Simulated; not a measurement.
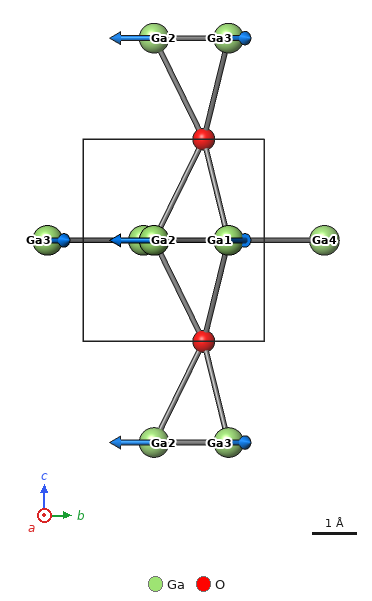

A relaxation of a crystal of Ga4O (a generated structure, set up in P-6m2) (coarse preliminary run). The starting structure is drawn; blue arrows show the displacements (the part carried along by the change of the cell is left out), magnified 3 times.

Style: ball-and-stick. Shown: the cell of the calculation, along the a axis.

All numbers below come from an electronic-structure code, DFT PBE, scalar-relativistic, plane waves, PAW. Set-up: plane-wave cutoff 420 eV; k-point mesh 6 × 6 × 4; occupations gaussian; smearing width 0.1 eV; no spin polarisation; cell and atoms relaxed; force threshold 0.04 eV/Å; at most 70 steps.

**Describe the change and its energy.**

The largest moves relative to the cell, 0.35 Å, are those of Ga atoms. O stays in place. The volume changes by −8.8 %, with a = b 4.842 → 6.005 Å (+24.0 %), c 4.684 → 2.779 Å (−40.7 %). Among the contacts that change: Ga–Ga 1.992 → 3.076 Å, Ga–Ga 2.434 → 3.003 Å, Ga–O 2.609 → 2.255 Å. The space group stays P-6m2 (No. 187). Over 14 accepted moves (17 points after the start) the energy falls by 7.983 eV per cell of the calculation. The largest force component goes from 12 to 0.015 eV/Å. Pressure: 29.09 GPa at the start and −0.09 GPa at the end. The line search rejected the trial step at point 9 of the run, counted from 0. At 2 points the geometry stayed and the basis and grid were re-selected for the new cell (energy shift of 0.260 eV per cell of the calculation at most each time). Cost: 4.7 min on 1 thread of Intel(R) Xeon(R) Processor @ 2.50GHz (Skylake/Cascade Lake) (shared host), peak memory 0.39 GiB.

Limits of the set-up: without a dispersion correction the spacing of layers or molecules that only dispersion holds together is unreliable.
